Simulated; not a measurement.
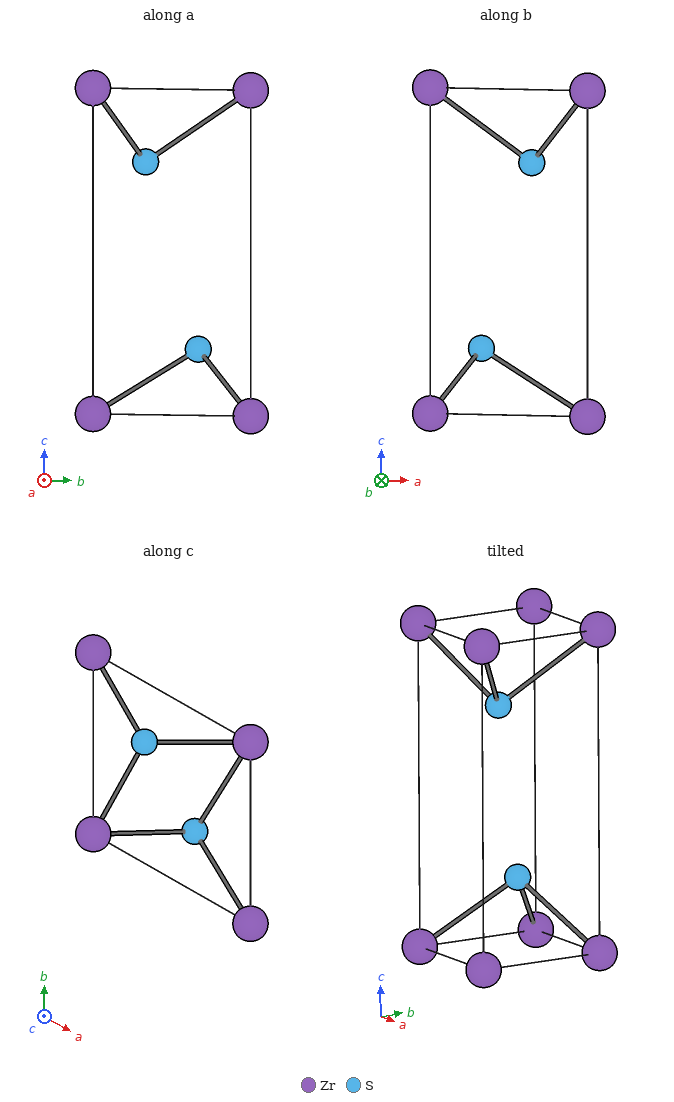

The figure gives a ball-and-stick picture of the atoms, viewed along the a axis, along the b axis, along the c axis and slightly off an axis. One unit cell is framed, with atoms on its boundary repeated.

Lattice parameters: a = 3.6923 Å, b = 3.7048 Å, c = 6.6495 Å, α = 90.270°, β = 90.882°, γ = 119.676°.

> Give the structure in the form of a CIF in P1 with every atom of the cell, with free fractional coordinates to two decimals.

```cif
data_structure
_symmetry_space_group_name_H-M 'P 1'
_symmetry_Int_Tables_number 1
_cell_length_a 3.6923
_cell_length_b 3.7048
_cell_length_c 6.6495
_cell_angle_alpha 90.270
_cell_angle_beta 90.882
_cell_angle_gamma 119.676
_cell_volume 79.01
loop_
_atom_site_label
_atom_site_type_symbol
_atom_site_fract_x
_atom_site_fract_y
_atom_site_fract_z
_atom_site_occupancy
Zr1 Zr 0.00 0.00 0.00 1
S1 S 0.33 0.67 0.20 1
S2 S 0.65 0.33 0.78 1
```

Starting structure: a structure type known for this compound. The cell was then strained or its atoms displaced on purpose. The program was used for an electronic-structure calculation on it.

At this level of theory the run's own cell isn't at rest (force components up to 1.0 eV/Å), so its distances can differ from those at equilibrium, the more so the softer the solid.

Timing: a run of the PBE single point behind this (3 atoms in its input) took 14 s (wall time) on 2 threads of Arm Neoverse V2, with a peak memory of 0.65 GiB. Launch command: `dft run input.yaml --threads 2 --pin off --max-ram 2662MiB --backend cpu --events-out ev --progress --plain --runs-dir out`. The host was shared, and the program was a development build.
